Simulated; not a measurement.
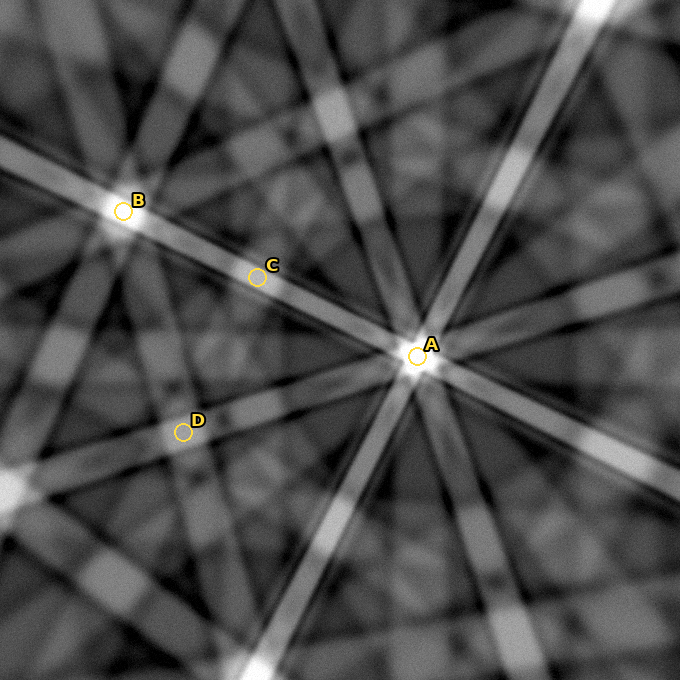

Simulated Kikuchi (electron backscatter) pattern at 10 kV: kinematic bands of width 2θ(Bragg) in gnomonic projection, seen from the camera side; the frame spans ±42° from its centre. Crystal: Cu, space group Pm-3m (No. 221), a = 2.46 Å. Structure: the end point of a relaxation with DFT, BLYP, plane waves (420 eV) with PAW, scalar-relativistic; the starting structure was generated, so it need not be a known form of this composition.

```cif
data_structure
_symmetry_space_group_name_H-M 'Pm-3m'
_symmetry_Int_Tables_number 221
_cell_length_a 2.4557
_cell_length_b 2.4557
_cell_length_c 2.4557
_cell_angle_alpha 90.000
_cell_angle_beta 90.000
_cell_angle_gamma 90.000
_cell_volume 14.81
loop_
_atom_site_label
_atom_site_type_symbol
_atom_site_symmetry_multiplicity
_atom_site_Wyckoff_symbol
_atom_site_fract_x
_atom_site_fract_y
_atom_site_fract_z
_atom_site_occupancy
Cu1 Cu 1 a 0.00000 0.00000 0.00000 1
```

Pole A is [001] and pole B is [011].

Q: Index the poles C and D.

A: C is [012], 26.6° from A and 18.4° from B. D is [-112], 35.3° from A and 30.0° from B.

Q: Which band joins A and B, and how wide is it?

A: It comes from the planes common to both zones. The strongest order is 1 0 0 with d = 2.456 Å, so the band is 2θ = 2.8° wide (λ = 0.1220 Å). Other orders of the same planes (2 0 0) lie on the same centre line with other widths.

The BLYP relaxation behind this took 6.3 s of wall time on 2 threads of Arm Neoverse N1. The host was shared, and the program was a development build.
